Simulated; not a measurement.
NaYbSe₂ (space group R-3m, No. 166): the input geometry of an electronic-structure calculation (not necessarily at equilibrium).

```
Na Yb Se
1.0
     4.13419    0.00000    0.00000
    -2.06709    3.58031    0.00000
     0.00000    0.00000   20.87208
Na Yb Se
3 3 6
Direct
  0.66667 0.33333 0.83333
  0.33333 0.66667 0.16667
  0.00000 0.00000 0.50000
  0.00000 0.00000 0.00000
  0.66667 0.33333 0.33333
  0.33333 0.66667 0.66667
  0.33333 0.66667 0.92385
  0.00000 0.00000 0.74282
  0.00000 0.00000 0.25718
  0.66667 0.33333 0.07615
  0.66667 0.33333 0.59051
  0.33333 0.66667 0.40949
```

Describe the stacking along c, with columns A (0, 0), B (1/3, 2/3), C (2/3, 1/3) of the hexagonal mesh.

Yb(A) – Se(C) – Na(B) – Se(A) – Yb(C) – Se(B) – Na(A) – Se(C) – Yb(B) – Se(A) – Na(C) – Se(B) (twelve layers in 20.87 Å).

Se layers alone: CABCAB, the cubic close-packed type.

Na: three octahedral sites; Yb: three octahedral sites (per hexagonal cell).

Polytype symbol O3, Delmas's symbol (site of Na and number of slabs in the repeat).

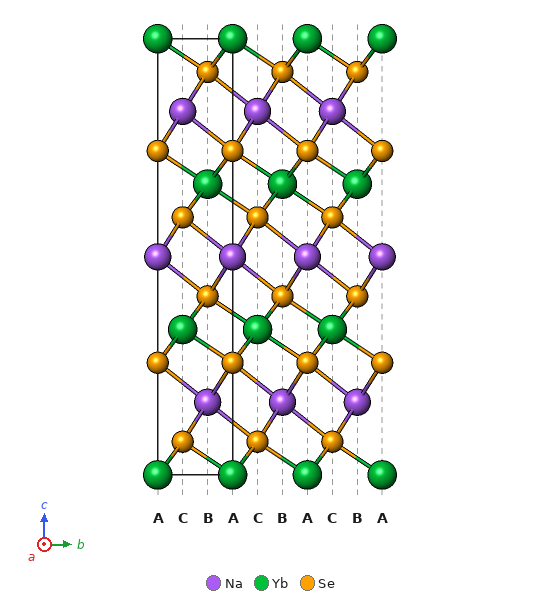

The picture looks along a close-packed row of the hexagonal mesh; c points upwards. The dashed lines mark the three columns A (0, 0), B (1/3, 2/3) and C (2/3, 1/3). The sequence starts with the first layer at or above the cell's origin.

Time and hardware: a run of the calculation behind this (4 atoms in its input, 3 SCF iterations) needed 22 s on 4 threads of AMD EPYC 9R45 (Zen 5), with a peak memory of 2.1 GiB. The command was `dft run input.yaml --threads 4 --pin off --max-ram 7168MiB --backend cpu --events-out ev --progress --plain --runs-dir out`. The host was shared with other jobs. The program was a development build.
